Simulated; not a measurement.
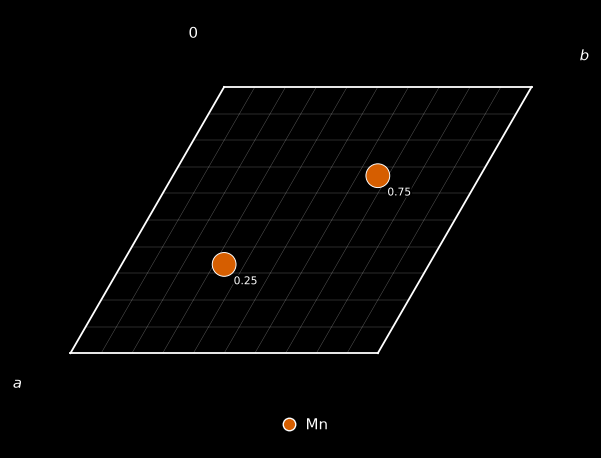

Plan of a unit cell projected along c (a down the page, b across); the numbers are heights as fractions of c, and atoms on the cell's edges are repeated. The grid marks tenths of a and b. Source: the end point of a relaxation at fixed volume with DFT r2SCAN, scalar-relativistic, plane waves, PAW; the starting structure was generated, so it need not be a known form of this composition. Symmetry computed with spglib at a tolerance of 0.002 Å; standard conventional cell.

a = 2.446 Å, b = 2.446 Å, c = 4.017 Å, α = 90.00°, β = 90.00°, γ = 120.00°.

What does the cell contain?

2 Mn: Mn, Z = 2.

Give the fractional coordinates of all atoms, to two places.

| atom | x | y | z |
| --- | --- | --- | --- |
| Mn | 0.33 | 0.67 | 0.75 |
| Mn | 0.67 | 0.33 | 0.25 |

Timing: the r2SCAN fixed-volume relaxation behind this (2 atoms in its input) took 2.1 min of wall time on 2 threads (processor not recorded). The program was a development build.
